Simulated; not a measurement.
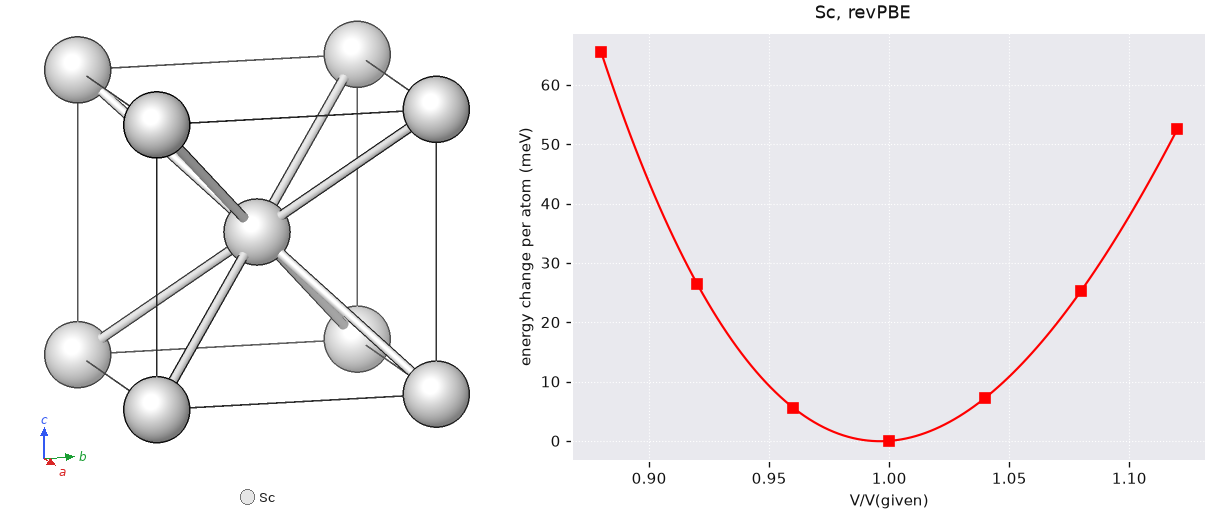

Plotted: energy change per atom against V/V(given) for Sc, space group Im-3m (No. 229). The conventional cell is drawn beside the plot.

Structure:
```
CELL_PARAMETERS angstrom
-1.85840 1.85840 1.85840
1.85840 -1.85840 1.85840
1.85840 1.85840 -1.85840
ATOMIC_POSITIONS crystal
Sc 0.00000 0.00000 0.00000
```

Calculation: plane-wave DFT, scalar-relativistic PAW made under PBE with cores redone for the functional, no dispersion; the given relaxed cell is scaled uniformly, energy at zero smearing counts from the unscaled cell, pressure at the given Fermi-Dirac smearing is positive in compression. Level: revPBE, no spin polarisation.

- wave cutoff: 420 eV
- smearing width: 0.1 eV
- k mesh: 13×13×13

V(given) is 25.67 Å³/atom.

From this curve and the settings, what does the calculation give for the pressure at the same points?

The pressure falls from 7.86 GPa at V/V(given) 0.88 to −4.71 GPa at 1.12, and changes sign near 1.00.

| V/V(given) | pressure (GPa) |
| --- | --- |
| 0.88 | 7.86 |
| 0.92 | 4.78 |
| 0.96 | 2.18 |
| 1.00 | −0.01 |
| 1.04 | −1.85 |
| 1.08 | −3.40 |
| 1.12 | −4.71 |

Time and hardware: 7 timed runs behind this (revPBE equation of state) took 0.66 to 0.92 s of wall time each (median 0.69 s), on 2 threads of Arm Neoverse V2. The hosts were shared with other jobs. The program was a development build.
